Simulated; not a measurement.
## Formation energy and levels of the substitutional impurity Si_Al in AlN (P6_3mc)

Aim: at which Fermi levels does Si_Al in AlN (P6_3mc) change its charge? The model is a cell of 72 host atoms with 1 Al taken out and 1 Si put in.

Program: an electronic-structure code. Level of theory: place-levels on r2SCAN runs: charge-transition levels and formation energies with image-charge correction and potential alignment at the atomic sites; PAW set soft_1. Results are calculated unless marked as measured.

**1. The structure**

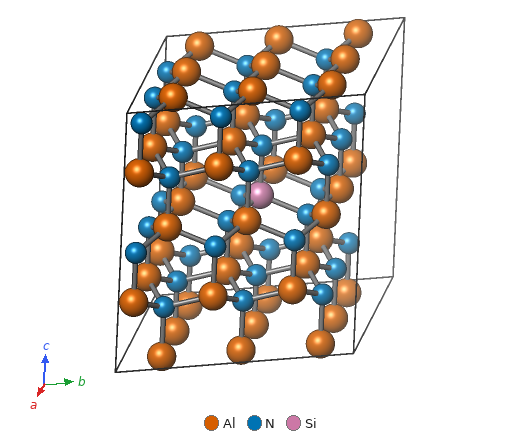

Start, viewed slightly off an axis; aluminium orange, nitrogen blue, silicon pink. Some periodic images of atoms are drawn too.

The cell holds 72 atoms: 35 Al, 36 N and 1 Si. Its edges and angles: a = 9.320 Å, b = 9.320 Å, c = 9.956 Å, α = 90.0°, β = 90.0°, γ = 120.0°. It derives from AlN (space group P6_3mc). Nearest the centre at fractional (0.444, 0.556, 0.500): Si34 at 0.00 Å, N11 at 1.89 Å, N43 at 1.89 Å, N35 at 1.89 Å, N40 at 1.90 Å, Al9 at 3.07 Å, Al13 at 3.07 Å, Al41 at 3.07 Å.

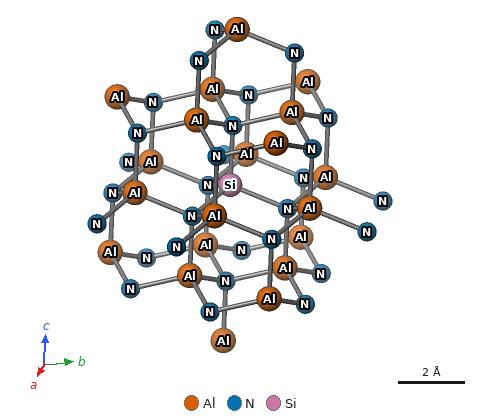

The atoms within 5 Å of the centre.

Structure file:

```xyz
72
Lattice="9.3196 0.0000 0.0000 -4.6598 8.0710 0.0000 0.0000 0.0000 9.9565" Properties=species:S:1:pos:R:3 pbc="T T T"
Al    1.5533    0.8968    2.4852
Al    0.0000    1.7936    4.9743
N     1.5533    0.8968    4.3848
N     0.0000    1.7936    1.8957
Al    1.5533    0.8968    7.4634
Al    0.0000    1.7936    9.9525
N     1.5533    0.8968    9.3631
N     0.0000    1.7936    6.8739
Al    0.0000    3.5871    2.4852
Al   -1.5533    4.4839    4.9743
N     0.0000    3.5871    4.3848
N    -1.5533    4.4839    1.8957
Al    0.0000    3.5871    7.4634
Al   -1.5533    4.4839    9.9525
N     0.0000    3.5871    9.3631
N    -1.5533    4.4839    6.8739
Al   -1.5533    6.2774    2.4852
Al   -3.1065    7.1742    4.9743
N    -1.5533    6.2774    4.3848
N    -3.1065    7.1742    1.8957
Al   -1.5533    6.2774    7.4634
Al   -3.1065    7.1742    9.9525
N    -1.5533    6.2774    9.3631
N    -3.1065    7.1742    6.8739
Al    4.6598    0.8968    2.4852
Al    3.1065    1.7936    4.9743
N     4.6598    0.8968    4.3848
N     3.1065    1.7936    1.8957
Al    4.6598    0.8968    7.4634
Al    3.1065    1.7936    9.9525
N     4.6598    0.8968    9.3631
N     3.1065    1.7936    6.8739
Al    3.1065    3.5871    2.4852
Si    1.5533    4.4839    4.9743
N     3.1065    3.5871    4.3848
N     1.5533    4.4839    1.8957
Al    3.1065    3.5871    7.4634
Al    1.5533    4.4839    9.9525
N     3.1065    3.5871    9.3631
N     1.5533    4.4839    6.8739
Al    1.5533    6.2774    2.4852
Al    0.0000    7.1742    4.9743
N     1.5533    6.2774    4.3848
N     0.0000    7.1742    1.8957
Al    1.5533    6.2774    7.4634
Al    0.0000    7.1742    9.9525
N     1.5533    6.2774    9.3631
N     0.0000    7.1742    6.8739
Al    7.7663    0.8968    2.4852
Al    6.2130    1.7936    4.9743
N     7.7663    0.8968    4.3848
N     6.2130    1.7936    1.8957
Al    7.7663    0.8968    7.4634
Al    6.2130    1.7936    9.9525
N     7.7663    0.8968    9.3631
N     6.2130    1.7936    6.8739
Al    6.2130    3.5871    2.4852
Al    4.6598    4.4839    4.9743
N     6.2130    3.5871    4.3848
N     4.6598    4.4839    1.8957
Al    6.2130    3.5871    7.4634
Al    4.6598    4.4839    9.9525
N     6.2130    3.5871    9.3631
N     4.6598    4.4839    6.8739
Al    4.6598    6.2774    2.4852
Al    3.1065    7.1742    4.9743
N     4.6598    6.2774    4.3848
N     3.1065    7.1742    1.8957
Al    4.6598    6.2774    7.4634
Al    3.1065    7.1742    9.9525
N     4.6598    6.2774    9.3631
N     3.1065    7.1742    6.8739
```

Known beforehand: the electronic dielectric constant, (4.49, 4.49, 4.72), and the static one, (8.15, 8.15, 9.65), computed on the host (DFPT, PBEsol, on the r2SCAN cell), and a cell off the functional's own equilibrium shifts the ionic part.

The cell's shortest repeat is 9.3 Å.

**2. The runs of each charge state**

A transition level is the Fermi level at which two charge states cost the same, so each charge needs its own total energy, at its own relaxed structure.

Random displacements of about 0.05 Å break the site symmetry at the start, so that the relaxation can reach a distorted minimum if there is one. Forces are taken at one point at (¼, ¼, ¼). The cell holds 1 electron more than the neutral one, with a uniform background that keeps it neutral on the whole.

The sampling was tested on the host first: at the k-points planned (1x1x1 shifted 0.25 0.25 0.25) its energy lies -0.014 eV an atom from the dense-mesh value, under the bound of 0.02 eV set for this test; that bounds the host's error, not the defect's.

One of the inputs; charge, spin and start change from state to state.

qm1.relax/input.yaml reads:

```yaml
crystal:
  lattice:
    - [9.31956554, 9.0e-08, 0.0]
    - [-4.65978284, 8.07098046, 0.0]
    - [0.0, 0.0, 9.95647772]
  atoms:
    - { symbol: Al, position: [0.22222222, 0.11111111, 0.24960167] }
    - { symbol: Al, position: [0.11111111, 0.22222222, 0.49960167] }
    - { symbol: "N", position: [0.22222222, 0.11111111, 0.44039833] }
    - { symbol: "N", position: [0.11111111, 0.22222222, 0.19039833] }
    - { symbol: Al, position: [0.22222222, 0.11111111, 0.74960167] }
    - { symbol: Al, position: [0.11111111, 0.22222222, 0.99960167] }
    - { symbol: "N", position: [0.22222222, 0.11111111, 0.94039833] }
    - { symbol: "N", position: [0.11111111, 0.22222222, 0.69039833] }
    - { symbol: Al, position: [0.22222222, 0.44444444, 0.24960167] }
    - { symbol: Al, position: [0.11111111, 0.55555556, 0.49960167] }
    - { symbol: "N", position: [0.22222222, 0.44444444, 0.44039833] }
    - { symbol: "N", position: [0.11111111, 0.55555556, 0.19039833] }
    - { symbol: Al, position: [0.22222222, 0.44444444, 0.74960167] }
    - { symbol: Al, position: [0.11111111, 0.55555556, 0.99960167] }
    - { symbol: "N", position: [0.22222222, 0.44444444, 0.94039833] }
    - { symbol: "N", position: [0.11111111, 0.55555556, 0.69039833] }
    - { symbol: Al, position: [0.22222222, 0.77777778, 0.24960167] }
    - { symbol: Al, position: [0.11111111, 0.88888889, 0.49960167] }
    - { symbol: "N", position: [0.22222222, 0.77777778, 0.44039833] }
    - { symbol: "N", position: [0.11111111, 0.88888889, 0.19039833] }
    - { symbol: Al, position: [0.22222222, 0.77777778, 0.74960167] }
    - { symbol: Al, position: [0.11111111, 0.88888889, 0.99960167] }
    - { symbol: "N", position: [0.22222222, 0.77777778, 0.94039833] }
    - { symbol: "N", position: [0.11111111, 0.88888889, 0.69039833] }
    - { symbol: Al, position: [0.55555556, 0.11111111, 0.24960167] }
    - { symbol: Al, position: [0.44444444, 0.22222222, 0.49960167] }
    - { symbol: "N", position: [0.55555556, 0.11111111, 0.44039833] }
    - { symbol: "N", position: [0.44444444, 0.22222222, 0.19039833] }
    - { symbol: Al, position: [0.55555556, 0.11111111, 0.74960167] }
    - { symbol: Al, position: [0.44444444, 0.22222222, 0.99960167] }
    - { symbol: "N", position: [0.55555556, 0.11111111, 0.94039833] }
    - { symbol: "N", position: [0.44444444, 0.22222222, 0.69039833] }
    - { symbol: Al, position: [0.55555556, 0.44444444, 0.24960167] }
    - { symbol: Si, position: [0.44444444, 0.55555556, 0.49960167] }
    - { symbol: "N", position: [0.55555556, 0.44444444, 0.44039833] }
    - { symbol: "N", position: [0.44444444, 0.55555556, 0.19039833] }
    - { symbol: Al, position: [0.55555556, 0.44444444, 0.74960167] }
    - { symbol: Al, position: [0.44444444, 0.55555556, 0.99960167] }
    - { symbol: "N", position: [0.55555556, 0.44444444, 0.94039833] }
    - { symbol: "N", position: [0.44444444, 0.55555556, 0.69039833] }
    - { symbol: Al, position: [0.55555556, 0.77777778, 0.24960167] }
    - { symbol: Al, position: [0.44444444, 0.88888889, 0.49960167] }
    - { symbol: "N", position: [0.55555556, 0.77777778, 0.44039833] }
    - { symbol: "N", position: [0.44444444, 0.88888889, 0.19039833] }
    - { symbol: Al, position: [0.55555556, 0.77777778, 0.74960167] }
    - { symbol: Al, position: [0.44444444, 0.88888889, 0.99960167] }
    - { symbol: "N", position: [0.55555556, 0.77777778, 0.94039833] }
    - { symbol: "N", position: [0.44444444, 0.88888889, 0.69039833] }
    - { symbol: Al, position: [0.88888889, 0.11111111, 0.24960167] }
    - { symbol: Al, position: [0.77777778, 0.22222222, 0.49960167] }
    - { symbol: "N", position: [0.88888889, 0.11111111, 0.44039833] }
    - { symbol: "N", position: [0.77777778, 0.22222222, 0.19039833] }
    - { symbol: Al, position: [0.88888889, 0.11111111, 0.74960167] }
    - { symbol: Al, position: [0.77777778, 0.22222222, 0.99960167] }
    - { symbol: "N", position: [0.88888889, 0.11111111, 0.94039833] }
    - { symbol: "N", position: [0.77777778, 0.22222222, 0.69039833] }
    - { symbol: Al, position: [0.88888889, 0.44444444, 0.24960167] }
    - { symbol: Al, position: [0.77777778, 0.55555556, 0.49960167] }
    - { symbol: "N", position: [0.88888889, 0.44444444, 0.44039833] }
    - { symbol: "N", position: [0.77777778, 0.55555556, 0.19039833] }
    - { symbol: Al, position: [0.88888889, 0.44444444, 0.74960167] }
    - { symbol: Al, position: [0.77777778, 0.55555556, 0.99960167] }
    - { symbol: "N", position: [0.88888889, 0.44444444, 0.94039833] }
    - { symbol: "N", position: [0.77777778, 0.55555556, 0.69039833] }
    - { symbol: Al, position: [0.88888889, 0.77777778, 0.24960167] }
    - { symbol: Al, position: [0.77777778, 0.88888889, 0.49960167] }
    - { symbol: "N", position: [0.88888889, 0.77777778, 0.44039833] }
    - { symbol: "N", position: [0.77777778, 0.88888889, 0.19039833] }
    - { symbol: Al, position: [0.88888889, 0.77777778, 0.74960167] }
    - { symbol: Al, position: [0.77777778, 0.88888889, 0.99960167] }
    - { symbol: "N", position: [0.88888889, 0.77777778, 0.94039833] }
    - { symbol: "N", position: [0.77777778, 0.88888889, 0.69039833] }
  host:
    repeats: [3, 3, 2]
    atoms:
      - { symbol: Al, position: [0.66666667, 0.33333333, 0.49920333] }
      - { symbol: Al, position: [0.33333333, 0.66666667, 0.99920333] }
      - { symbol: "N", position: [0.66666667, 0.33333333, 0.88079667] }
      - { symbol: "N", position: [0.33333333, 0.66666667, 0.38079667] }
total_charge: -1
basis:
  ecutwfc: 500
  xc_grid: 2
hamiltonian:
  xc: r2scan
  pseudopotentials: { kind: paw, paw: { folder: soft_1 } }
kpoints:
  mp_grid: { grid: [1, 1, 1], shift: [0.25, 0.25, 0.25] }
scf:
  occupations: { method: fixed }
  max_iter: 60
output:
  forces: true
  charged_corrections:
    epsilon: [4.49, 4.49, 4.72]
    static_epsilon: [8.15, 8.15, 9.65]
    defect_position: [0.444444, 0.555556, 0.499602]
relax:
  f_tol: 0.02
  max_steps: 80
  random_displacement: { amplitude: 0.05, seed: 8629 }
checkpoint:
  write: "../qm1.relax.run"
  compress: false
  write_wavefunctions: true
  write_every: 100000
```

On the command line:

```sh
dft run input.yaml --threads 4 --pin off --max-ram 7536MiB --backend cpu --events-out ev --progress --plain --runs-dir out
```

Defect states can disperse in a cell of this size, so the energy is taken again at a 2×2×2 shifted mesh, on the relaxed structure.

The run of this state that the levels use, under r2SCAN:

qm1.point/input.yaml reads:

```yaml
crystal:
  checkpoint: "../qm1.relax.run"
  host: checkpoint
total_charge: -1
basis:
  ecutwfc: 500
  xc_grid: 2
hamiltonian:
  xc: r2scan
  pseudopotentials: { kind: paw, paw: { folder: soft_1 } }
kpoints:
  mp_grid: { grid: [2, 2, 2], shift: [0.5, 0.5, 0.5] }
scf:
  occupations: { method: fermi_dirac, width: 0.01 }
  max_iter: 60
output:
  forces: true
  eigenvalues: true
  charged_corrections:
    epsilon: [4.49, 4.49, 4.72]
    static_epsilon: [8.15, 8.15, 9.65]
    defect_position: [0.444444, 0.555556, 0.499602]
  eigenstates: { localisation: true }
  populations: true
  band_densities: [{ bands: [v1, v1] }, { bands: [c1, c1] }]
  write_density: true
  write_potential: true
  volumetric_format: npy
checkpoint:
  read: "../qm1.relax.run"
  write: "../qm1.point.run"
  compress: false
  write_wavefunctions: false
  write_every: 100000
```

Relaxations under r2SCAN at one point at (¼, ¼, ¼); times on 4 threads of Arm Neoverse V1, shared host:

| charge | moment (μB) | occupations | outcome | steps | largest displacement against the far atoms (Å) | time |
| --- | --- | --- | --- | --- | --- | --- |
| −1 | 0 | fixed | converged | 14 | 0.67 | 3 min |
| 0 | 1 | fixed | converged | 8 | 0.21 | 4.3 min |
| +1 | 0 | fixed | converged | 5 | 0.11 | 80 s |

Single points under r2SCAN at a 2×2×2 shifted mesh; times on 4 threads of Arm Neoverse V1, shared host:

| charge | moment (μB) | occupations | outcome | time |
| --- | --- | --- | --- | --- |
| −1 | 0 | fermi-dirac | converged | 91 s |
| 0 | 1 | fermi-dirac | converged | 3.8 min |
| +1 | 0 | fermi-dirac | converged | 84 s |

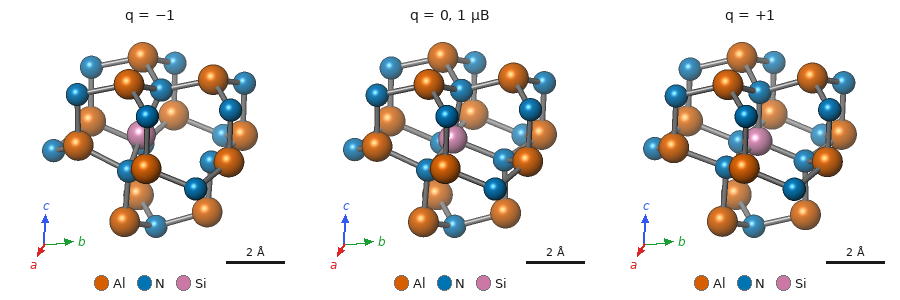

The structures near the centre after relaxation with r2SCAN, by charge.

Distances (Å) from Si34 to the nearest atoms after relaxation with r2SCAN:

| charge | moment (μB) | 1. | 2. | 3. | 4. | 5. | 6. |
| --- | --- | --- | --- | --- | --- | --- | --- |
| −1 | 0 | N 1.80 | N 1.80 | N 1.82 | Al 2.44 | Al 2.44 | N 2.62 |
| 0 | 1 | N 1.81 | N 1.81 | N 1.81 | N 1.93 | Al 2.84 | Al 2.84 |
| +1 | 0 | N 1.78 | N 1.78 | N 1.78 | N 1.78 | Al 3.06 | Al 3.06 |

[end of part 1 of 2]

[Logs are printed without paths, hosts, clocks, repeated set-up lines and the standing remarks that a program may print on its own settings, such as how far it seeks lower states.]

[Hosts, paths, dates, database ids (printed as entryN), source tags and the programs' standing remarks are cut or masked in the printed files.]

[Where a table of states has a column of steps, it counts the stored structures, which are thinned; the runs took as many ionic steps or more.]

[A defect's name tells the site on which it was built; relaxed atoms can leave that site.]

[For some hosts the program warned that the k-mesh of the response run may be too coarse for force constants and the static dielectric constant; such warnings are not shown here.]
